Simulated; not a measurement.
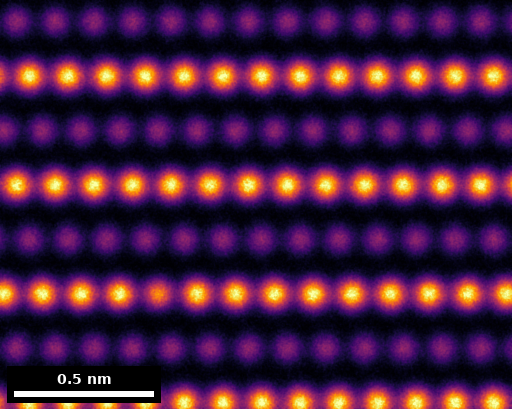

Dark-field STEM-like image of ThTe (R-3m, No. 166) along [310]. The image is simulated as a sum over atoms of Z^1.7, blurred by a 0.87 Å probe (no channelling). The probe carries 25 % of its weight in a tail 2.5 times as wide. Shot noise was added.

The sample is 4 repeats (44.7 Å) thick. One point defect was put into the perfect crystal, without relaxing the atoms around it. Brightness is counted from the darkest point of the image. Host structure: the end point of a relaxation at fixed volume with DFT PBEsol, scalar-relativistic, plane waves, PAW; the starting structure was generated, so it need not be a known form of this composition.

Where is the defect (in Å from the left and the top edge), and what does its contrast suggest?

At about 6 Å from the left and 11 Å from the top. The column is dimmer, which points to a vacancy or a lighter atom. The column holds 4 atoms (Th) through the sample, and one Th atom is missing, so its peak drops to about 75 % of that of its equals.

Cost: the PBEsol fixed-volume relaxation behind this (2 atoms in its input) took 16 s on 4 threads of Arm Neoverse V1. Launch command: `dft run input.yaml --threads 4 --pin off --max-ram 4096MiB --backend cpu --events-out ev --progress --plain --runs-dir out`. The host was shared, and the program was a development build.
